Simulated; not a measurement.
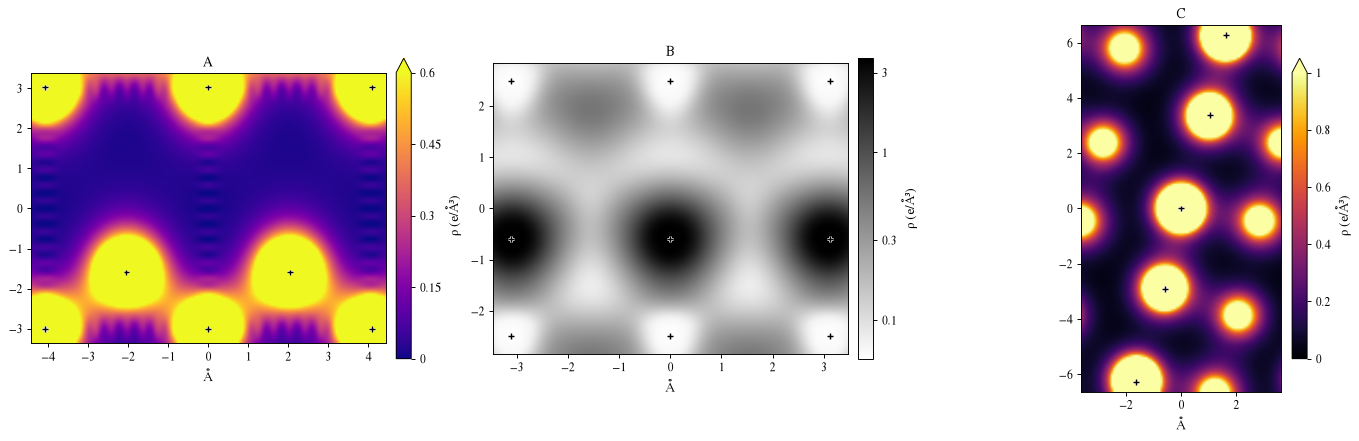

The valence charge density (pseudo) of 3 systems, each on a plane through atoms (crosses mark nuclei in the plane).

Level of theory: DFT, PBEsol, plane waves, PAW.

System 1: BiSb, the (101) plane of the calculation cell. Space group Cc; a structure from a database of computed crystals, not necessarily the ambient phase; started from the TlCl-63 prototype, which need not be the ambient phase; changed on purpose from its base cell (shaken).

```xyz
16
Lattice="4.5684 -12.3076 -0.0554 2.2836 6.1536 -0.0280 -0.1120 -0.0008 8.9928" Properties=species:S:1:pos:R:3 pbc="T T T"
Bi    2.0915    1.5115    3.4422
Bi    2.1198   -1.5625    1.1943
Sb    2.3922   -4.5090    1.0605
Sb    2.3643    4.4581    3.3092
Bi    2.0353    1.5121    7.9385
Bi    2.0643   -1.5628    5.6910
Sb    2.3363   -4.5092    5.5570
Sb    2.3080    4.4587    7.8051
Bi    4.3755   -4.6415    3.4145
Bi    4.4045   -7.7162    1.1669
Sb    4.6764  -10.6627    1.0329
Sb    4.6481   -1.6950    3.2811
Bi    4.3198   -4.6428    7.9110
Bi    4.3480   -7.7168    5.6630
Sb    4.6203  -10.6633    5.5292
Sb    4.5925   -1.6964    7.7778
```

System 2: CdGeAs2, the (100) plane of the conventional cell. Space group P-4m2; started from the II-IV-V2 ordering on zincblende lattice prototype, which need not be the ambient phase.

```cif
data_structure
_symmetry_space_group_name_H-M 'P 1'
_symmetry_Int_Tables_number 1
_cell_length_a 4.0794
_cell_length_b 4.0794
_cell_length_c 6.0402
_cell_angle_alpha 90.000
_cell_angle_beta 90.000
_cell_angle_gamma 90.000
_cell_volume 100.52
loop_
_atom_site_label
_atom_site_type_symbol
_atom_site_fract_x
_atom_site_fract_y
_atom_site_fract_z
_atom_site_occupancy
Cd1 Cd 0.00000 0.00000 0.00000 1
As1 As 0.00000 0.50000 0.26463 1
Ge1 Ge 0.50000 0.50000 0.50000 1
As2 As 0.50000 0.00000 0.73537 1
```

System 3: AlN, the (100) plane of the calculation cell. Space group P6₃mc; started from the wurtzite prototype, which need not be the ambient phase; changed on purpose from its base cell (shaken).

```xyz
16
Lattice="6.2276 0.0000 0.0000 -3.1138 5.3932 0.0000 0.0000 0.0000 4.9835" Properties=species:S:1:pos:R:3 pbc="T T T"
Al   -0.0245    1.8103    4.9768
Al    1.5324    0.9114    2.4850
N    -0.0245    1.8103    1.8969
N     1.5324    0.9114    4.3886
Al   -1.5814    4.5069    4.9768
Al   -0.0245    3.6080    2.4851
N    -1.5814    4.5069    1.8969
N    -0.0245    3.6081    4.3887
Al    3.0893    1.8103    4.9768
Al    4.6462    0.9114    2.4850
N     3.0893    1.8103    1.8969
N     4.6462    0.9114    4.3887
Al    1.5324    4.5069    4.9768
Al    3.0893    3.6080    2.4850
N     1.5324    4.5069    1.8969
N     3.0893    3.6081    4.3887
```

Question: Match each panel to its system.

Answer: Panel A is system 2, CdGeAs2: the plane holds Ge and As. Ge–As (2.49 Å): the density is about 0.49 e/Å³ at the midpoint. Panel B is system 3, AlN: the plane holds Al and N. Al–N (1.90 Å): ρ is about 0.67 e/Å³ halfway. Panel C is system 1, BiSb: the plane holds Bi and Sb. Bi–Sb (2.96 Å): ρ is about 0.33 e/Å³ halfway.

Time and hardware: 3 timed runs behind this (PBEsol relaxation; inputs of 4 to 16 atoms) took 26 to 53 s of wall time each, on 2 threads of AMD EPYC 7R13 (Zen 3), plus one NVIDIA H100 GPU for 2 of the runs. The hosts were shared with other jobs. The program was a development build.
